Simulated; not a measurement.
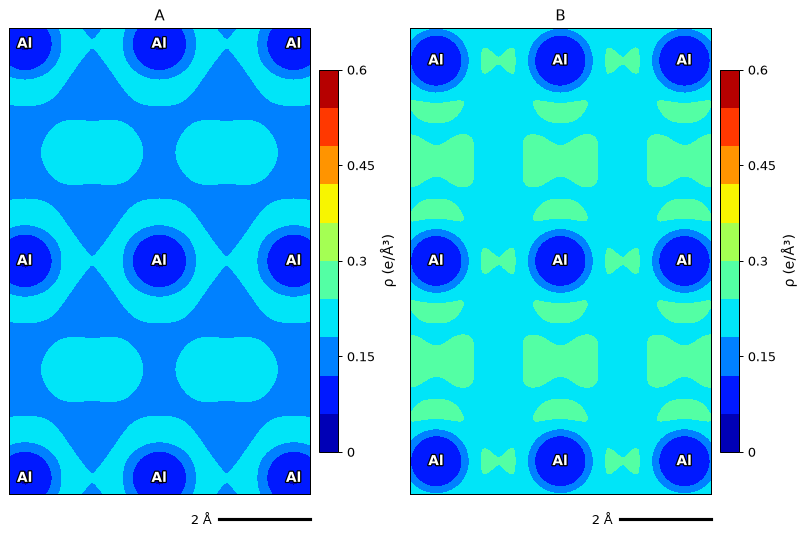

Al. The valence electron density of two cells that differ in size, on the (010) plane of each (indices in the axes of the calculation cell), at one length scale and on one colour scale; one has 14.1 and the other 17.9 Å³ an atom.

Level of theory: DFT, r2SCAN, plane waves (500 eV) with PAW, scalar-relativistic.

In a PAW calculation such maps are meaningful between the atoms, not at the nuclei.

The larger cell:

```
Al
1.0
     2.94903    0.00000    0.00000
    -1.47452    2.55394    0.00000
     0.00000    0.00000    4.76062
Al
2
Direct
  0.33333 0.66667 0.25000
  0.66667 0.33333 0.75000
```

The smaller cell: a = 2.721 Å, b = 2.721 Å, c = 4.393 Å, α = 90.00°, β = 90.00°, γ = 120.00°.

Question: Which panel shows the smaller cell, and what does the compression change?

Answer: Panel B is the smaller cell, by 21 % in volume. From the larger cell to the smaller, one Al–Al contact goes from 2.95 to 2.72 Å, and the density at its midpoint from 0.18 to 0.24 e/Å³; the pressure goes from −8 to 15 GPa.

Run times: of two timed runs behind this (r2SCAN equation of state; inputs of 2 atoms), the shorter took 6.5 s of wall time and the longer 8.4 s, on one thread of Intel Xeon Platinum 8259CL (Skylake/Cascade Lake). The hosts were shared with other jobs. The program was a development build.
